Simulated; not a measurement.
```xyz
12
Lattice="3.0140 1.7381 8.3151 -3.0113 1.7384 8.3141 0.0008 -1.7396 4.1576" Properties=species:S:1:pos:R:3 pbc="T T T"
Mg   -2.9601    1.7105    8.2952
H     0.0527   -0.0286    9.2249
H     0.0520   -0.0284    3.2096
Mg   -1.4544    0.8415    4.1384
H    -1.4531    0.8404   13.3817
H    -1.4535    0.8407    7.3667
Mg   -1.4531    2.5795   12.4531
H     1.5595    0.8402   13.3822
H     1.5589    0.8406    7.3672
Mg    0.0525    1.7106    8.2952
H     0.0539    1.7096   17.5394
H     0.0533    1.7101   11.5245
```

Space group R-3m (the run itself found P1); a cell that goes back to a database of computed crystals (as listed there, or changed since), not necessarily the ambient phase; started from the PbI2-166 prototype, which need not be the ambient phase; changed on purpose from its base cell (shaken).

The calculation used DFT, PBEsol, plane waves, PAW.

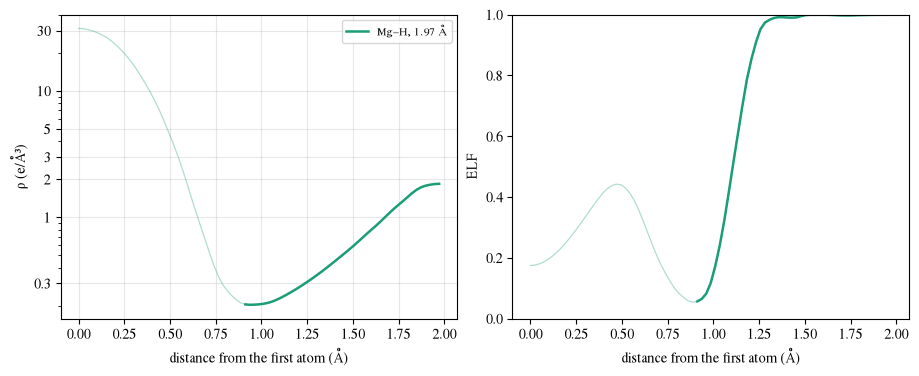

MgH₂. Valence charge density (pseudo) and electron localisation function along straight lines between neighbouring atoms. Thin, pale parts lie inside the atomic spheres.

The density is the valence pseudo-density of a PAW calculation; it isn't the true density close to the nuclei.

**What kind of bonding do the profiles show?**

Mg–H (1.97 Å): ρ at the midpoint is about 0.2 e/Å³; the ELF climbs to about 1 towards the hydrogen: an ionic contact to a hydride ion.

Timing: the PBEsol relaxation behind this (12 atoms in its input) took 34 s of wall time on one NVIDIA H100 GPU, with 2 threads of AMD EPYC 7R13 (Zen 3). The host was shared, so the time is rough. The program was a development build.
